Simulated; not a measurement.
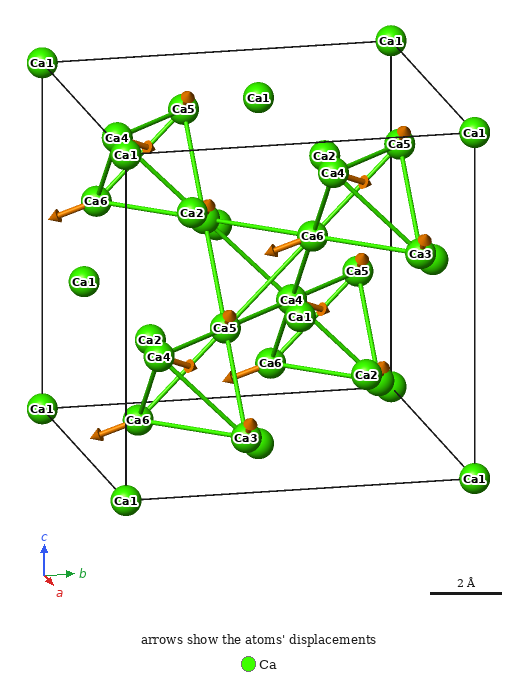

One vibrational mode of crystalline Ca (a generated structure) at the zone centre. The orange arrows are the displacements of the atoms (eigenvector over the root of the mass), of arbitrary overall length and sign. A ball-and-stick model of the conventional cell (4 times the calculation's cell), seen slightly off an axis. Lengths and directions refer to the drawn axes.

All numbers below come from DFT PBE, scalar-relativistic, plane waves, PAW. Settings: plane-wave cutoff 420 eV; k-point mesh 8 × 8 × 8; occupations fermi dirac; smearing width 0.15 eV; no spin polarisation.

The frequencies depend somewhat on the k-mesh and the smearing.

Describe the mode and give its frequency.

This is the T₁u mode (triply degenerate; one member of the set is drawn) at 21.2 meV, optical level 5 of 6, counted from below, infrared-active by symmetry. The Ca (8a) atoms hardly move; atoms of one kind move against one another, with no net shift of their sublattice. In this calculation the crystal has no gap, so free carriers would screen its infrared response.

Cost: the PBE phonon run behind this needed 43 min of wall time on one thread of Arm Neoverse V1, with a peak memory of 2.2 GiB. Command: `dft run input.yaml --threads 1 --pin off --max-ram 2560MiB --backend cpu --events-out ev --progress --plain --runs-dir out`. The host was shared, so the time is rough. The program was a development build.
